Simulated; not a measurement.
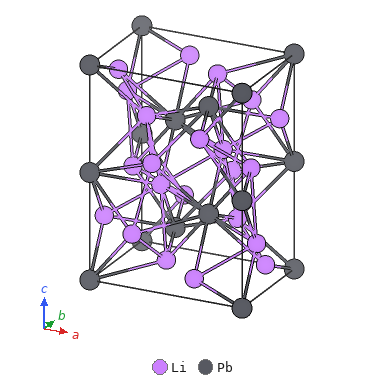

System: Li₃Pb, space group R-3c (No. 167) (cell built by us, not taken from a database). The picture shows the conventional cell.

Structure:
```xyz
8
Lattice="4.0047 2.3121 2.7537 -4.0047 2.3121 2.7537 0.0000 -4.6242 2.7537" Properties=species:S:1:pos:R:3 pbc="T T T"
Li    1.1127    2.6969    3.4421
Li   -1.1127   -2.6969    4.8189
Li   -1.7792    2.3121    4.8189
Li    1.7792   -2.3121    3.4421
Li   -2.8920   -0.3848    3.4421
Li    2.8920    0.3848    4.8189
Pb    0.0000    0.0000    4.1305
Pb    0.0000    0.0000    0.0000
```

Method: harmonic phonon frequencies at the zone centre with atoms at rest in the given cell, without the long-range term of polar modes, the three translations left out, imaginary frequencies are negative; plane waves with PAW datasets, Γ-centred k mesh. Level: PBE, no spin polarisation.

| setting | value |
| --- | --- |
| wave cutoff | 420 eV |
| k mesh | 6×6×6 |
| occupations | Fermi–Dirac |
| smearing width | 0.15 eV |
| pressure | 0 GPa |
| phonon method | linear response |

What does the calculation give for the zone-centre optical phonon frequencies (the three acoustic modes are left out)?

No frequency is imaginary, so the structure is stable to these displacements (zone-boundary modes weren't tested here). The highest mode lies at 404.6 cm⁻¹. The optical modes lie at 28.0, 63.5 (×2), 143.4, 175.3, 186.2 (×2), 191.0, 207.6 (×2), 223.3, 236.0 (×2), 272.2, 272.9 (×2), 336.5 (×2), 385.9, 404.6 (×2) cm⁻¹.

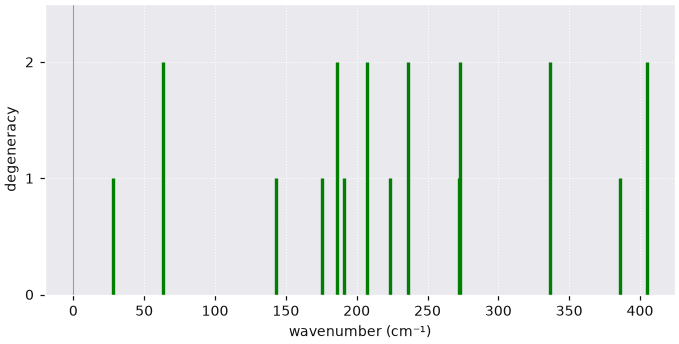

Note: metal sensitive to the k mesh.

Time and hardware: the PBE phonon run behind this needed 77 s (wall time) on 4 threads of Arm Neoverse V1, with a peak memory of 2.1 GiB. Command: `dft run input.yaml --threads 4 --pin off --max-ram 8192MiB --backend cpu --events-out ev --progress --plain --runs-dir out`. The host was shared with other jobs. The program was a development build.
